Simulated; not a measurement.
Ir (Pm-3m, No. 221): the input geometry of an electronic-structure calculation (not necessarily at equilibrium); the starting structure was generated, so it need not be a known form of this composition.

```
Ir
1.0
     2.52804    0.00000    0.00000
     0.00000    2.52804    0.00000
     0.00000    0.00000    2.52804
Ir
1
Direct
  0.00000 0.00000 0.00000
```

**What will a Z-contrast image along [221] show? Simulated incoherent Z contrast: every atom adds Z^1.7 spread by a probe of 0.59 Å full width; channelling and multiple scattering are left out. The probe carries 25 % of its weight in a tail 2.5 times as wide. Shot noise and the speckle of an amorphous layer were added.**

The columns repeat on a centred rectangular net of 1.19 × 3.58 Å (plane group c2mm). All columns are alike (Ir). The shortest distance between visible columns is 1.19 Å in projection. Along the beam the structure repeats every 7.58 Å (by the cell; the image doesn't show it).

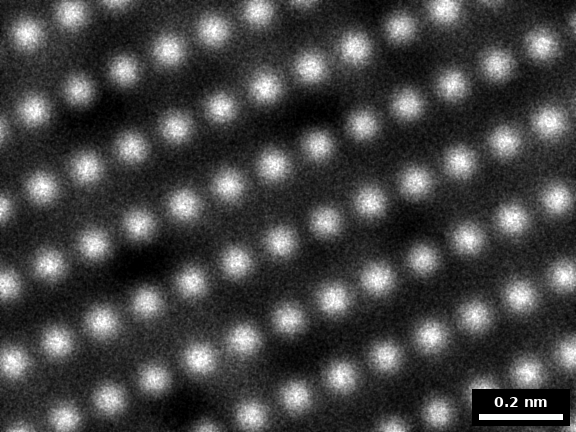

The simulated image.

Cost: the run behind this took 1.2 s of wall time on 2 threads of Arm Neoverse V2. The host was shared with other jobs. The program was a development build.
